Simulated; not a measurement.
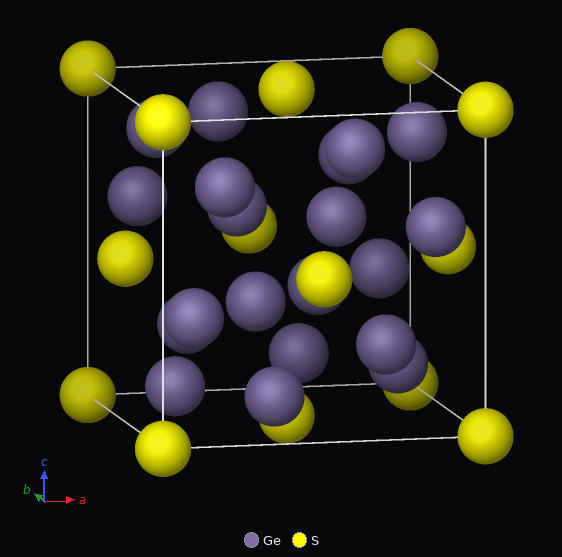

Shown here is a spheres-only view of the crystal, taken slightly off an axis. The conventional unit cell is outlined; an atom on or near a face, edge or corner is repeated at each equivalent position. Cell: a = 7.82 Å, b = 7.82 Å, c = 7.82 Å, α = 90.00°, β = 90.00°, γ = 90.00°.

Its origin is a structure type filled with these elements by a generator (whether the compound takes this form wasn't checked). Earlier steps of the study, as a rule a relaxation of our own, may have changed the cell and positions, so they can lie some per cent off the listed ones. A calculation with the program used it as input.

> In words:

Its composition is Ge5S. It is face-centred cubic, space group F-43m (No. 216). Cell content 20 Ge, 4 S; Z = 4.

All computed values are from DFT PBE, scalar-relativistic, plane waves, PAW. Settings: a basis cut at 420 eV, k-points about 0.17 Å⁻¹ apart, Gaussian smearing of 0.1 eV, no spin polarisation.

> Is the electronic structure metallic or gapped?

No gap: in this calculation bands cross the Fermi level.

> List the Bader charges.

Ge +0.10 to +0.31 e; S -0.70 e.

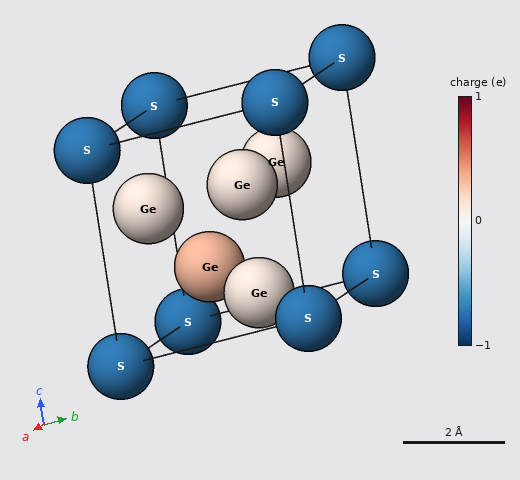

The atoms coloured by those charges. The run's cell of 6 atoms is drawn, so axes and origin can differ from the first picture.

> Does the calculation find this structure at rest?

Yes. All forces vanish to within 0.01 eV/Å. The pressure is 0.0 GPa, close to zero.

Time and hardware: the PBE single point behind this (6 atoms in its input) took 2.3 min of wall time on one thread of Intel Xeon Platinum 8259CL (Skylake/Cascade Lake), with a peak memory of 0.62 GiB. Launch command: `dft run input.yaml --threads 1 --pin off --max-ram 2560MiB --backend cpu --events-out ev --progress --plain --runs-dir out`. The host was shared, so the time is rough. The program was a development build.
